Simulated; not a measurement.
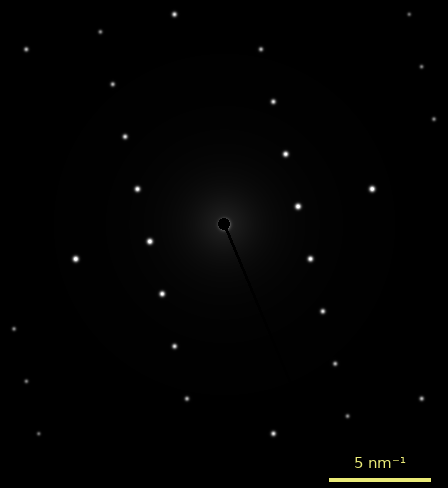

Kinematic zone-axis pattern, calculated for 200 keV electrons with B = 0.8 Å².

It belongs to Ta, space group Pm-3n (No. 223), a = 5.29 Å. Structure: coordinates from a relaxation with DFT, r2SCAN, plane waves (500 eV) with PAW, scalar-relativistic; the starting structure was generated, so it need not be a known form of this composition.

| atom | site | symmetry | x | y | z |
| --- | --- | --- | --- | --- | --- |
| Ta | 2a | m-3. | 0.0000 | 0.0000 | 0.0000 |
| Ta | 6c | -4m.2 | 0.2500 | 0.0000 | 0.5000 |

> Which low-index zone axis gives this pattern?

The spots form a rectangular net whose two shortest vectors correspond to d = 3.74 Å and 2.64 Å, 90.0° apart. They index as 1 -1 0 (itself too weak to see) and 0 0 2, so the zone axis is ±[110] (or an equivalent direction of <110>).

> Which reflections of this zone are missing, and why?

A glide plane extinguishes reflections such as 1 -1 -1, 1 -1 1, 2 -2 -1; a screw axis and a glide plane both extinguish reflections such as 0 0 1, 0 0 3, 0 0 5; reflections such as 1 -1 0, 2 -2 0, 1 -1 -4 are allowed by the space group alone, but for these atoms absent or too weak to see.

> List the strongest reflections.

Strongest reflections with d > 0.97 Å, one of each family (|F|² from tabulated Gaussian fits of the electron scattering factors, times a small damping for the curvature of the Ewald sphere):

```csv
hkl,d (Å),I (strongest = 100)
0 0 4,1.322,100
0 0 2,2.643,99
1 -1 2,2.158,70
2 -2 2,1.526,35
3 -3 2,1.127,16
```

Time and hardware: the r2SCAN relaxation behind this (8 atoms in its input) took 54 s on 2 threads (processor not recorded). The program was a development build.
